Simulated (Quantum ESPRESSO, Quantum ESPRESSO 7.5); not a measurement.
**Si/GaP(110) interfaces, stepped through the in-plane cubic lattice constant**

Wanted: a table for Si/GaP(110) interfaces against the in-plane cubic lattice constant, and what can be fitted to it.

Calculated with Quantum ESPRESSO 7.5; plane-wave DFT, PBE, GBRV ultrasoft pseudopotentials.

### 1. The structure

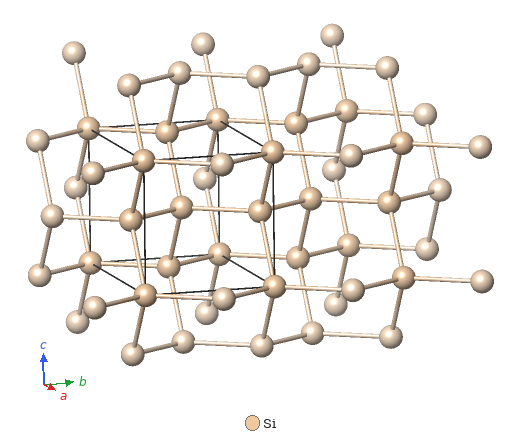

Start, viewed from the side, with the c axis up; silicon light orange. 1×2×1 cells are drawn. Some periodic images of atoms are drawn too.

Set-up: Each bulk cell keeps the common in-plane lattice and relaxes along the normal and in its atoms; the superlattice is stacked from these relaxed cells and held, so that both halves are the crystals whose edges are computed. Edges are hung on the mean electrostatic potential over one period in the middle of each half. Fermi-Dirac smearing of 0.002 Ry; edges are taken by band count, which loses its meaning where this level closes a crystal's gap.

Members 5.464, 5.481, 5.499 and 5.516 took the same steps and show in the table alone.

### 2. Relaxing cell and ions, 5.43 Å

What the set-up leaves free in this member is relaxed.

The input, m0.first.relax.in:

```
&control
  prefix = 'm0.first.relax'
  outdir = './out'
  pseudo_dir = './pseudo'
  nstep = 70
  forc_conv_thr = 0.0004
  calculation = 'vc-relax'
/
&system
  ibrav = 0
  nat = 4
  ntyp = 1
  ecutwfc = 48
  ecutrho = 240
  occupations = 'smearing'
  smearing = 'fd'
  degauss = 0.002
/
&electrons
  conv_thr = 1e-09
  mixing_beta = 0.4
  electron_maxstep = 120
/
&ions
/
&cell
  cell_dofree = 'z'
  press_conv_thr = 0.4
/
ATOMIC_SPECIES
  Si  28.0850  si_pbe_v1.uspp.F.UPF
CELL_PARAMETERS angstrom
  5.43000000000000 0.00000000000000 0.00000000000000
  0.00000000000000 3.83958982184295 0.00000000000000
  0.00000000000000 0.00000000000000 3.89257616138439
ATOMIC_POSITIONS crystal
  Si  0.000000000000 0.000000000000 0.000000000000
  Si  0.250000000000 0.500000000000 0.000000000000
  Si  0.500000000000 0.500000000000 0.500000000000
  Si  0.750000000000 0.000000000000 0.500000000000
K_POINTS automatic
  3 4 4 0 0 0
```

On the command line:

```bash
$ OMP_NUM_THREADS=1 mpirun -n 4 pw.x -nk 2 -in m0.first.relax.in > m0.first.relax.out
```

The log of the run:

```text
Program PWSCF v.7.5 starts
[citation notice left out]

     Parallel version (MPI & OpenMP), running on       4 processor cores
     Number of MPI processes:                 4
     Threads/MPI process:                     1

     MPI processes distributed on     1 nodes
[...]
Current dimensions of program PWSCF are:
     Max number of different atomic species (ntypx) = 10
     Max number of k-points (npk) =  40000
     Max angular momentum in pseudopotentials (lmaxx) =  4
     Found identity + ( -0.5000 -0.5000 -0.5000) symmetry
     This is a supercell, fractional translations are disabled
     Message from routine setup:
     using ibrav=0 with symmetry is DISCOURAGED, use correct ibrav instead

     K-points division:     npool     =       2
     R & G space division:  proc/nbgrp/npool/nimage =       2
     Subspace diagonalization in iterative solution of the eigenvalue problem:
     a serial algorithm will be used

     Parallelization info
     --------------------
     sticks:   dense  smooth     PW     G-vecs:    dense   smooth      PW
     Min         704     562    168                17168    12278    2014
     Max         705     563    169                17169    12279    2015
     Sum        1409    1125    337                34337    24557    4029

     Using Slab Decomposition

     bravais-lattice index     =            0
     lattice parameter (alat)  =      10.2612  a.u.
     unit-cell volume          =     547.6693 (a.u.)^3
     number of atoms/cell      =            4
     number of atomic types    =            1
     number of electrons       =        16.00
     number of Kohn-Sham states=           12
     kinetic-energy cutoff     =      48.0000  Ry
     charge density cutoff     =     240.0000  Ry
     scf convergence threshold =      1.0E-09
     mixing beta               =       0.4000
     number of iterations used =            8  plain     mixing
     energy convergence thresh.=      1.0E-04
     force convergence thresh. =      4.0E-04
     press convergence thresh. =      4.0E-01
     Exchange-correlation= SLA  PW   PBE  PBE
                           (   1   4   3   4   0   0   0)
     nstep                     =           70

     celldm(1)=  10.261213  celldm(2)=   0.000000  celldm(3)=   0.000000
     celldm(4)=   0.000000  celldm(5)=   0.000000  celldm(6)=   0.000000

     crystal axes: (cart. coord. in units of alat)
               a(1) = (   1.000000   0.000000   0.000000 )
               a(2) = (   0.000000   0.707107   0.000000 )
               a(3) = (   0.000000   0.000000   0.716865 )

     reciprocal axes: (cart. coord. in units 2 pi/alat)
               b(1) = (  1.000000  0.000000  0.000000 )
               b(2) = (  0.000000  1.414214  0.000000 )
               b(3) = (  0.000000  0.000000  1.394963 )

     PseudoPot. # 1 for Si read from file:
     ./pseudo/si_pbe_v1.uspp.F.UPF
     Pseudo is Ultrasoft + core correction, Zval =  4.0
     Generated by new atomic code, or converted to UPF format
     Using radial grid of  899 points,  6 beta functions with:
                l(1) =   0
                l(2) =   0
                l(3) =   1
                l(4) =   1
                l(5) =   2
                l(6) =   2
     Q(r) pseudized with  8 coefficients,  rinner =    0.900   0.900   0.900
                                                       0.900   0.900

     atomic species   valence    mass     pseudopotential
     Si                4.00    28.08500     Si( 1.00)

      4 Sym. Ops. (no inversion) found

   Cartesian axes

     site n.     atom                  positions (alat units)
         1        Si     tau(   1) = (   0.0000000   0.0000000   0.0000000  )
         2        Si     tau(   2) = (   0.2500000   0.3535534   0.0000000  )
         3        Si     tau(   3) = (   0.5000000   0.3535534   0.3584324  )
         4        Si     tau(   4) = (   0.7500000   0.0000000   0.3584324  )

     number of k points=    18  Fermi-Dirac smearing, width (Ry)=  0.0020
                       cart. coord. in units 2pi/alat
        k(    1) = (   0.0000000   0.0000000   0.0000000), wk =   0.0416667
        k(    2) = (   0.0000000   0.0000000   0.3487408), wk =   0.0833333
        k(    3) = (   0.0000000   0.0000000  -0.6974815), wk =   0.0416667
        k(    4) = (   0.0000000   0.3535534   0.0000000), wk =   0.0833333
        k(    5) = (   0.0000000   0.3535534   0.3487408), wk =   0.1666667
        k(    6) = (   0.0000000   0.3535534  -0.6974815), wk =   0.0833333
        k(    7) = (   0.0000000  -0.7071068   0.0000000), wk =   0.0416667
        k(    8) = (   0.0000000  -0.7071068   0.3487408), wk =   0.0833333
        k(    9) = (   0.0000000  -0.7071068  -0.6974815), wk =   0.0416667
        k(   10) = (   0.3333333   0.0000000   0.0000000), wk =   0.0833333
[...]
k(   18) = (   0.3333333  -0.7071068  -0.6974815), wk =   0.0833333

     Dense  grid:    34337 G-vectors     FFT dimensions: (  54,  36,  40)

     Smooth grid:    24557 G-vectors     FFT dimensions: (  45,  36,  36)

     Estimated max dynamical RAM per process >      43.16 MB

     Estimated total dynamical RAM >     164.25 MB

     Initial potential from superposition of free atoms

     starting charge      15.9973, renormalised to      16.0000
     Starting wfcs are   16 randomized atomic wfcs

     total cpu time spent up to now is        0.7 secs

     per-process dynamical memory:    20.1 Mb

     Self-consistent Calculation

     iteration #  1     ecut=    48.00 Ry     beta= 0.40
     Davidson diagonalization with overlap
     ethr =  1.00E-02,  avg # of iterations =  3.3

     Threshold (ethr) on eigenvalues was too large:
     Diagonalizing with lowered threshold

     Davidson diagonalization with overlap
     ethr =  6.63E-04,  avg # of iterations =  1.3

     total cpu time spent up to now is        1.9 secs

     total energy              =     -38.38055145 Ry
     estimated scf accuracy    <       0.11295396 Ry

     iteration #  2     ecut=    48.00 Ry     beta= 0.40
[...]
total energy              =     -38.37544354 Ry
     estimated scf accuracy    <       0.03284420 Ry

     iteration #  3     ecut=    48.00 Ry     beta= 0.40
[...]
total energy              =     -38.37721617 Ry
     estimated scf accuracy    <       0.00047522 Ry

     iteration #  4     ecut=    48.00 Ry     beta= 0.40
[...]
total energy              =     -38.37742911 Ry
[...]
0.000000000   3.839589822   0.000000000
   0.000000000   0.000000000   3.890878369

ATOMIC_POSITIONS (crystal)
Si              -0.0008404724        0.0000000000        0.0000000000
Si               0.2508404609        0.5000000000        0.0000000000
Si               0.4991595298        0.5000000000        0.5000000000
Si               0.7508404818        0.0000000000        0.5000000000

[...]
NEW-OLD atomic charge density approx. for the potential
     New effective cutoffs (rho, wfc):  239.97   48.03

     total cpu time spent up to now is       11.4 secs

     per-process dynamical memory:    48.5 Mb

     Self-consistent Calculation

     iteration #  1     ecut=    48.00 Ry     beta= 0.40
     Davidson diagonalization with overlap
     ethr =  1.00E-06,  avg # of iterations =  2.0

     Threshold (ethr) on eigenvalues was too large:
     Diagonalizing with lowered threshold

     Davidson diagonalization with overlap
     ethr =  4.20E-09,  avg # of iterations =  5.1

     total cpu time spent up to now is       12.9 secs

     total energy              =     -38.37752884 Ry
     estimated scf accuracy    <       0.00000075 Ry

[...]
iteration #  5     ecut=    48.00 Ry     beta= 0.40
[...]
End of self-consistent calculation

[...]
the Fermi energy is     6.4023 ev

!    total energy              =     -38.37752889 Ry
     estimated scf accuracy    <          2.1E-12 Ry
     smearing contrib. (-TS)   =      -0.00000008 Ry
     internal energy E=F+TS    =     -38.37752881 Ry

     The total energy is F=E-TS. E is the sum of the following terms:
     one-electron contribution =      10.02092298 Ry
     hartree contribution      =       2.27027280 Ry
     xc contribution           =     -17.21875120 Ry
     ewald contribution        =     -33.44997339 Ry

     convergence has been achieved in   5 iterations

     Forces acting on atoms (cartesian axes, Ry/au):

     atom    1 type  1   force =    -0.00012312    0.00000000    0.00000000
     atom    2 type  1   force =     0.00012316    0.00000000    0.00000000
     atom    3 type  1   force =    -0.00012313    0.00000000    0.00000000
     atom    4 type  1   force =     0.00012309    0.00000000    0.00000000

     Total force =     0.000246     Total SCF correction =     0.000000

     Computing stress (Cartesian axis) and pressure

          total   stress  (Ry/bohr**3)                   (kbar)     P=        8.95
   0.00002216   0.00000000   0.00000000            3.26        0.00        0.00
   0.00000000   0.00015052   0.00000000            0.00       22.14        0.00
   0.00000000   0.00000000   0.00000991            0.00        0.00        1.46

     Energy error            =      1.6E-05 Ry
     Gradient error          =      1.2E-04 Ry/Bohr
     Cell gradient error     =      1.5E+00 kbar

     number of scf cycles    =   3
     number of bfgs steps    =   2

     enthalpy           old  =     -38.3775125462 Ry
     enthalpy           new  =     -38.3775288915 Ry

     CASE: enthalpy          _new < enthalpy          _old

     new trust radius        =       0.0011980655 bohr
     new conv_thr            =            1.0E-11 Ry

     new unit-cell volume =    547.57056 a.u.^3 (    81.14159 Ang^3 )
     density =      2.29901 g/cm^3

CELL_PARAMETERS (angstrom)
   5.430000000   0.000000000   0.000000000
   0.000000000   3.839589822   0.000000000
   0.000000000   0.000000000   3.891874539

ATOMIC_POSITIONS (crystal)
Si              -0.0008796628        0.0000000000        0.0000000000
Si               0.2508796550        0.5000000000        0.0000000000
Si               0.4991203387        0.5000000000        0.5000000000
Si               0.7508796690        0.0000000000        0.5000000000

[...]
NEW-OLD atomic charge density approx. for the potential
     New effective cutoffs (rho, wfc):  239.85   48.01

     total cpu time spent up to now is       16.2 secs

     per-process dynamical memory:    48.5 Mb

[...]
!    total energy              =     -38.37753019 Ry
[...]
Total force =     0.000012     Total SCF correction =     0.000002
[...]
number of bfgs steps    =   3
[...]
new trust radius        =       0.0017968682 bohr
[...]
!    total energy              =     -38.37753121 Ry
[...]
Total force =     0.000051     Total SCF correction =     0.000001
[...]
Self-consistent Calculation

     iteration #  1     ecut=    48.00 Ry     beta= 0.40
     Davidson diagonalization with overlap
     c_bands:  1 eigenvalues not converged
     ethr =  1.00E-06,  avg # of iterations = 14.6

     total cpu time spent up to now is       27.4 secs

     total energy              =     -38.38098589 Ry
     estimated scf accuracy    <       0.11504043 Ry

[...]
iteration # 10     ecut=    48.00 Ry     beta= 0.40
[...]
End of self-consistent calculation

          k = 0.0000 0.0000 0.0000 (  3031 PWs)   bands (ev):

    -5.8026  -1.7092  -1.6530   3.1267   3.3023   5.9910   6.0961   6.1121
     6.6661   6.8674   8.5547   8.5762

          k = 0.0000 0.0000 0.3487 (  3066 PWs)   bands (ev):

    -5.2794  -2.1615  -1.0786   1.8076   3.3503   3.7150   4.4548   5.8032
     7.3432   9.1330   9.2530   9.4629

          k = 0.0000 0.0000-0.6973 (  3092 PWs)   bands (ev):

    -3.8232  -3.8232   0.6226   0.6226   2.3776   2.3776   4.7780   4.7780
     8.5387   8.5387  10.8708  10.8708

          k = 0.0000 0.3536 0.0000 (  3070 PWs)   bands (ev):

    -5.2619  -2.0668  -1.1190   1.8513   3.4266   3.5558   4.5140   5.6984
     7.1588   8.9250   9.1166   9.4130

          k = 0.0000 0.3536 0.3487 (  3076 PWs)   bands (ev):

    -4.7373  -1.5844  -1.5052   2.2568   2.2850   2.5310   4.2062   4.2212
     7.2282   9.1987  10.2179  10.3917

          k = 0.0000 0.3536-0.6973 (  3080 PWs)   bands (ev):

    -3.2734  -3.2734   0.1370   0.1370   2.7671   2.7671   3.3440   3.3440
     8.0498   8.0498   8.7707   8.7707

[...]
the Fermi energy is     6.3944 ev

!    total energy              =     -38.37753122 Ry
     estimated scf accuracy    <          1.4E-12 Ry
     smearing contrib. (-TS)   =      -0.00000009 Ry
     internal energy E=F+TS    =     -38.37753112 Ry

     The total energy is F=E-TS. E is the sum of the following terms:
     one-electron contribution =      10.01123956 Ry
     hartree contribution      =       2.27134094 Ry
     xc contribution           =     -17.21719964 Ry
     ewald contribution        =     -33.44291198 Ry

     convergence has been achieved in  10 iterations

     Forces acting on atoms (cartesian axes, Ry/au):

     atom    1 type  1   force =     0.00002563    0.00000000    0.00000000
     atom    2 type  1   force =    -0.00002562    0.00000000    0.00000000
     atom    3 type  1   force =     0.00002561    0.00000000    0.00000000
     atom    4 type  1   force =    -0.00002562    0.00000000    0.00000000

     Total force =     0.000051     Total SCF correction =     0.000001

     Computing stress (Cartesian axis) and pressure

          total   stress  (Ry/bohr**3)                   (kbar)     P=        8.35
   0.00001948   0.00000000   0.00000000            2.86        0.00        0.00
   0.00000000   0.00014831   0.00000000            0.00       21.82        0.00
   0.00000000   0.00000000   0.00000257            0.00        0.00        0.38

[...]
=------------------------------------------------------------------------------=
   JOB DONE.
=------------------------------------------------------------------------------=
```

Run time: 34 s. Hardware: 4 MPI ranks of Arm Neoverse N1, shared host; peak memory 0.32 GiB.

Step by step:

```csv
step,energy less that of the first step (eV),largest force (eV/Å),volume (Å³)
1,0.0000,0.1278,81.16
2,-0.0010,0.0541,81.12
3,-0.0012,0.0032,81.12
4,-0.0012,0.0002,81.14
5,-0.0012,0.0007,81.17
6,-0.0012,0.0007,81.17
```

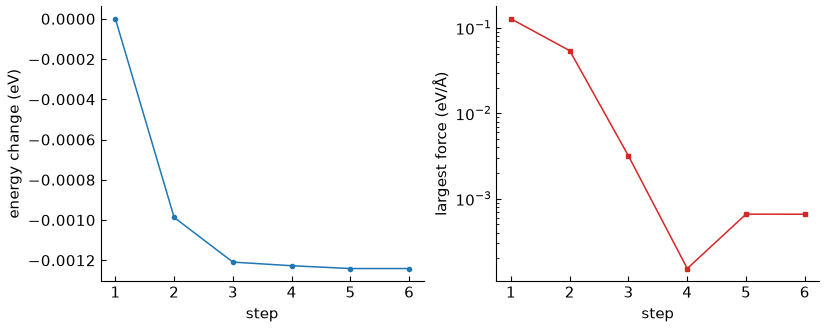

Energy and largest force along the relaxation.

```csv
cell as run,before,after,change
a (Å),5.430,5.430,+0.0 %
b (Å),3.840,3.840,+0.0 %
c (Å),3.893,3.893,+0.0 %
volume (Å³/atom),20.29,20.29,+0.0 %
```

 The last row is no step: it is a fresh SCF in the final cell with a new plane-wave basis, +0 meV from the row before.

This step gave:

```
free energy  : -522.1529 eV
Fermi energy : 6.394 eV
```

(Part 1 of 10 ends here.)

[Logs are printed without paths, hosts, clocks, repeated set-up lines and the standing remarks that a program may print on its own settings, such as how far it seeks lower states.]

[Hosts, paths, dates, database ids (printed as entryN), source tags and the programs' standing remarks are cut or masked in the printed files.]

[Maps of the electrostatic potential energy from the unnamed code leave out the sawtooth potential of an applied field or a dipole correction, so their vacuum need not be flat; planar profiles and work functions include it.]
